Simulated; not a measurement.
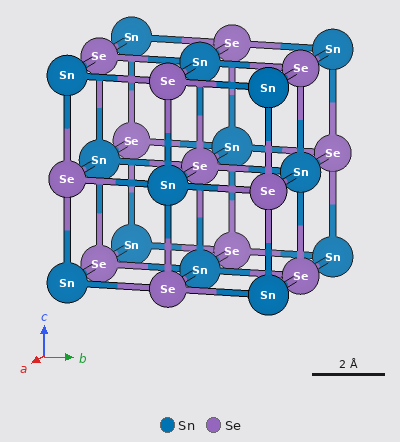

Fig. 1: The structure (ball-and-stick view of the cell 4 times as large as that of the calculation, set on its symmetry axes, seen slightly off an axis).

**Run report: SnSe, band-structure calculation**

- system: SnSe (Fm-3m, 2 atoms in the cell)
- method: DFT, PBEsol, all-electron LAPW, scalar-relativistic, no spin polarisation

**Output**
```
Sn: projections on atomic orbitals take those of the free atom 1s2 2s2 2p6 3s2 3p6 3d10 4s2 4p6 4d10 5s2 5p2, of charge +0.00 (hamiltonian.pseudopotentials.projection_atoms)
Se: projections on atomic orbitals take those of the free atom 1s2 2s2 2p6 3s2 3p6 3d10 4s2 4p4, of charge +0.00 (hamiltonian.pseudopotentials.projection_atoms)
LAPW: plane waves up to 7.495 Å⁻¹, error target 5.0e-4 eV per atom; small_component_spin mean_spin; Se in spheres of 1.421 Å, 24 of its electrons in bands, Dirac shells []; Sn in spheres of 1.552 Å, 22 of its electrons in bands, Dirac shells [] (how accurate: hamiltonian.pseudopotentials.lapw.basis_error, Limitations)
Engine: dft, aarch64-unknown-linux-gnu
Pseudopotentials: kind: all_electron
Pseudopotential: Sn, LAPW, valence charge 22, lapw/all_electron/scalar/gaussian/Sn, Koelling and Harmon's equation, gaussian nucleus
Pseudopotential: Se, LAPW, valence charge 24, lapw/all_electron/scalar/gaussian/Se, Koelling and Harmon's equation, gaussian nucleus
Functional definition: PBEsol
  exchange = pbesol_x
  correlation = pbesol_c
Crystal: 2 atoms, lattice volume = 52.542 Å³
Basis set: ecut = 214.01523159733068 eV, 339 PW (Γ), exchange–correlation at level 2
Bands: 28, of which v1, the nominal top of the filled ones, is band 23 counted from 1 (22 counted from 0)
Symmetry: 48 space group operations
Space group: Fm-3m (ITA 225), of the structure as read, at distance tolerance 3.7e-5 Å
k-points: 29 of 512
Non-local potential: Sn, projectors of the file, none
Non-local potential: Se, projectors of the file, none
Initial density: superposition of atomic densities (chi_scale 0.1, normalization cell, long waves kept (reshape's long-wave potential 0.00 eV rms))
Initial wavefunctions: plane waves of lowest kinetic energy (no species holds an atomic orbital)
Functional: x = pbesol(κ = 0.804, μ = 0.12345679012345678), c = pbesol(β = 0.046)
iter 1 solved again at ethr=9.67e-4 eV; its pass at ethr=1.00e-1 eV (dr2=4.45e-1 eV) is discarded
SCF iter   1: F=—  HF=-234096.864582 eV  |F-HF|=—  |Δ(HF+E_count)|=         —  Δρ=1.97e-2  dr2=4.45e-1  ethr=9.67e-4  ⟨swp⟩=2.2  Hψ=5119  notcnv=0
preconditioner: auto → none  [insulator: Δε(μ)=0.676 eV  Ē_g=18.180 eV  σ=0.020 eV  W_gap=1.00  n_scr=14 (ndim 8)  ℏωp=22.9 eV  f_vac=0.029  D(μ)=0.00/eV (n_scr^D=0)  ε∞_Penn≈2.6]
iter 2 solved again at ethr=2.45e-5 eV; its pass at ethr=9.67e-4 eV (dr2=1.13e-2 eV) is discarded
SCF iter   2: F=—  HF=-234096.731054 eV  |F-HF|=—  |Δ(HF+E_count)|=   1.34e-1  Δρ=4.90e-3  dr2=1.13e-2  ethr=2.45e-5  ⟨swp⟩=2.1  Hψ=4316  notcnv=0  defer=3
SCF iter   3: F=—  HF=-234096.714618 eV  |F-HF|=—  |Δ(HF+E_count)|=   1.64e-2  Δρ=2.99e-3  dr2=6.29e-3  ethr=2.45e-5  ⟨swp⟩=2.4  Hψ=2565  notcnv=0
SCF iter   4: F=—  HF=-234096.714577 eV  |F-HF|=—  |Δ(HF+E_count)|=   4.15e-5  Δρ=7.82e-4  dr2=3.56e-4  ethr=1.37e-5  ⟨swp⟩=2.0  Hψ=2408  notcnv=0
SCF iter   5: F=—  HF=-234096.714545 eV  |F-HF|=—  |Δ(HF+E_count)|=   3.15e-5  Δρ=1.01e-4  dr2=5.64e-6  ethr=7.73e-7  ⟨swp⟩=2.0  Hψ=2407  notcnv=0
SCF iter   6: F=—  HF=-234096.714547 eV  |F-HF|=—  |Δ(HF+E_count)|=   2.08e-6  Δρ=1.11e-5  dr2=4.41e-8  ethr=1.23e-8  ⟨swp⟩=2.1  Hψ=2409  notcnv=0
SCF iter   7: F=-234096.714547 eV  HF=-234096.714547 eV  |F-HF|=1.75e-9  |Δ(HF+E_count)|=   2.57e-7  Δρ=3.36e-6  dr2=5.97e-9  ethr=9.59e-11  ⟨swp⟩=2.9  Hψ=2492  notcnv=0
SCF 1 converged in 7 iterations: F = -234096.714547 eV  dr2 = 5.97e-9
NSCF: frozen V_eff on 99 k-points
SCF converged after 7 iterations
Free energy (F): -234096.714547 eV
Harris-Foulkes:  -234096.714547 eV  (|F-HF|=1.75e-9)
Internal energy: -234096.714547 eV  (E = F + TS)
E sigma→0 (E₀):  -234096.714547 eV
Fermi energy:    11.522147 eV
--- Per-component energies (eV) ---
  E_band       = -2301.447944
  E_kinetic    = 244332.825757
  E_xc         = -6771.959481
  E_electrostatic = -471657.580823  (all electrons and nuclei)
  E_smearing   = -0.000000  (= −TS)
  E_closure    = 0.000000  (closes the sum)
  E_atoms      = -234087.764721  (free atoms, spherical and without spin; not in F)
  Σ components = -234096.714547   (vs F -234096.714547, Δ=0.00e0)
  Basis errors (estimates in eV, not in F): energy 1.8e-4 per atom: plane waves 1.6e-4 (8.9e-5 summed), levels above the bands 1.7e-122, relativity 3.8e-9, radial functions 1.2e-5, core shells 1.5e-9; eigenvalues (radial functions only) 1.5e-6; not estimated: angular momenta, meshes, grids; target (lapw.basis_error) 5.0e-4; muffin-tin radii Se 1.421 Å, Sn 1.552 Å
--- Forces (eV/Å), atoms counted from 1 ---
  atom   1  Sn    -0.00000000     0.00000000    -0.00000000
  atom   2  Se     0.00000000    -0.00000000    -0.00000000
  max |Σ_I F_I| component: 7.69e-30 eV/Å
--- Stress (GPa, compression-positive) ---
       -0.001247      -0.000000      -0.000000
       -0.000000      -0.001247      -0.000000
       -0.000000      -0.000000      -0.001247
  P = ⅓ Tr σ = -0.0012 GPa (-0.012 kbar)
--- Band table (eV; the first three rows and the last of 29) ---
  k-point 0: bands = ["-196.4397", "-136.1043", "-136.1043", "-136.1043", "-118.0780", "-73.9133", "-73.9133", "-73.9133", "-36.5374", "-36.5374", "-36.5355", "-36.5355", "-36.5355", "-10.2329", "-10.2329", "-10.2315", "-10.2315", "-10.2315", "-2.8672", "6.2863", "8.9834", "8.9834", "8.9834", "15.7028", "15.7028", "15.7028", "17.0398", "17.0398"]
  k-point 1: bands = ["-196.4397", "-136.1043", "-136.1043", "-136.1043", "-118.0780", "-73.9133", "-73.9133", "-73.9133", "-36.5374", "-36.5374", "-36.5355", "-36.5355", "-36.5355", "-10.2342", "-10.2342", "-10.2311", "-10.2294", "-10.2294", "-2.7495", "5.6255", "9.0030", "9.0030", "9.5052", "14.7672", "14.9160", "14.9160", "17.0198", "17.4277"]
  k-point 2: bands = ["-196.4397", "-136.1043", "-136.1043", "-136.1043", "-118.0780", "-73.9134", "-73.9133", "-73.9133", "-36.5374", "-36.5374", "-36.5355", "-36.5355", "-36.5355", "-10.2377", "-10.2377", "-10.2301", "-10.2240", "-10.2240", "-2.4306", "4.4385", "9.0707", "9.0707", "10.2965", "13.4479", "13.7092", "13.7092", "17.3208", "18.4174"]
  k-point 28: bands = ["-196.4397", "-136.1043", "-136.1043", "-136.1043", "-118.0780", "-73.9134", "-73.9134", "-73.9134", "-36.5374", "-36.5374", "-36.5355", "-36.5355", "-36.5353", "-10.2576", "-10.2320", "-10.2252", "-10.2252", "-10.2105", "-1.4994", "4.2306", "6.3154", "6.3154", "10.4812", "12.7552", "16.0520", "16.0520", "18.5867", "18.5867"]
--- Löwdin populations: 2 sites ---
  site symbol       q [e]
     0     Sn     49.7195
     1     Se     34.2247
  spilling = 0.000665 (of n_electrons = 84.000000)
```

**File populations.tsv**
```
# site	symbol	l	j	q
# orbitals = lowdin
# n_electrons = 84.000000
# spilling = 0.000665
# projection_atom_Sn: 1s2 2s2 2p6 3s2 3p6 3d10 4s2 4p6 4d10 5s2 5p2
# projection_atom_Se: 1s2 2s2 2p6 3s2 3p6 3d10 4s2 4p4
0	Sn	0_1S	-	2.000000
0	Sn	0_2S	-	1.999992
0	Sn	0_3S	-	1.999884
0	Sn	0_4S	-	1.998393
0	Sn	0_5S	-	1.865266
0	Sn	1_2P	-	6.000000
0	Sn	1_3P	-	5.999983
0	Sn	1_4P	-	5.998514
0	Sn	1_5P	-	1.859008
0	Sn	2_3D	-	9.999998
0	Sn	2_4D	-	9.998420
1	Se	0_1S	-	1.999996
1	Se	0_2S	-	1.999806
1	Se	0_3S	-	1.995984
1	Se	0_4S	-	1.816936
1	Se	1_2P	-	5.999996
1	Se	1_3P	-	5.999113
1	Se	1_4P	-	4.413284
1	Se	2_3D	-	9.999537
```

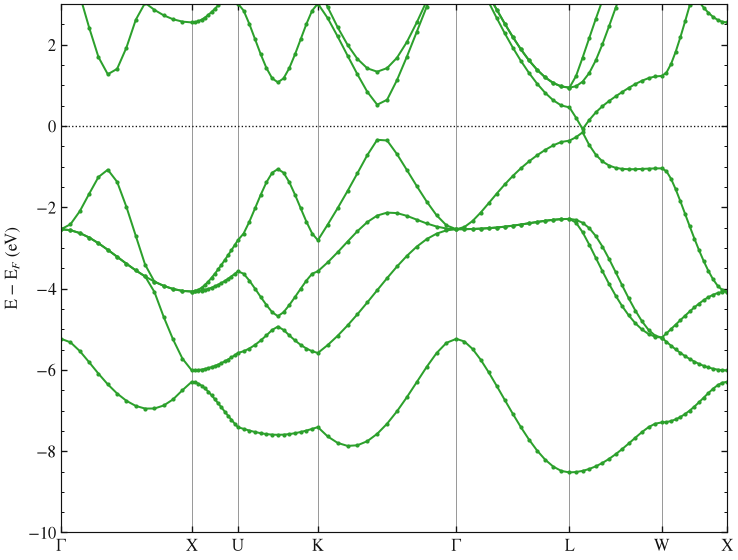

Fig. 2: Band structure along Γ–X–U–K–Γ–L–W–X, with energies from the Fermi level.

This output came from the following input.

**Input file**
```yaml
crystal:
  lattice:
    - [0.0, 2.9727546659, 2.9727546659]
    - [2.9727546659, 0.0, 2.9727546659]
    - [2.9727546659, 2.9727546659, 0.0]
  atoms:
    - { symbol: Sn, position: [0.0, 0.0, 0.0] }
    - { symbol: Se, position: [0.5, 0.5, 0.5] }
kpoints:
  mp_grid: { grid: [8, 8, 8] }
  band_path:
    path:
      - [0.0, 0.0, 0.0]
      - [0.5, 0.0, 0.5]
      - [0.625, 0.25, 0.625]
      - [0.375, 0.375, 0.75]
      - [0.0, 0.0, 0.0]
      - [0.5, 0.5, 0.5]
      - [0.5, 0.25, 0.75]
      - [0.5, 0.0, 0.5]
    npoints: 14
scf:
  occupations: { method: fermi_dirac, width: 0.02 }
hamiltonian:
  xc: pbesol
  pseudopotentials: { kind: all_electron, lapw: { basis_error: 0.0005 } }
output:
  forces: true
  stress: true
  eigenvalues: true
  populations: true
```

Launched with:
```bash
dft run input.yaml --threads 1 --pin off --max-ram 2048MiB --backend cpu --events-out ev --progress --plain --runs-dir out
```

**Results in brief**

| quantity | value |
| --- | --- |
| outcome | converged |
| space group (tolerance 0.01 Å) | Fm-3m (225) |
| electrons in bands (core shells apart) | 46 |
| free energy | −234096.7145 eV |
| Fermi energy | 11.522 eV |
| gap on the k-point mesh | 0.75 eV |
| pressure | 0.00 GPa |
| largest force (length of the vector) | under 0.001 eV/Å |
| hardware | 1 thread of Arm Neoverse V1, 112 GiB of memory available, shared host |
| wall time | 20 s |
| peak memory | 0.31 GiB |
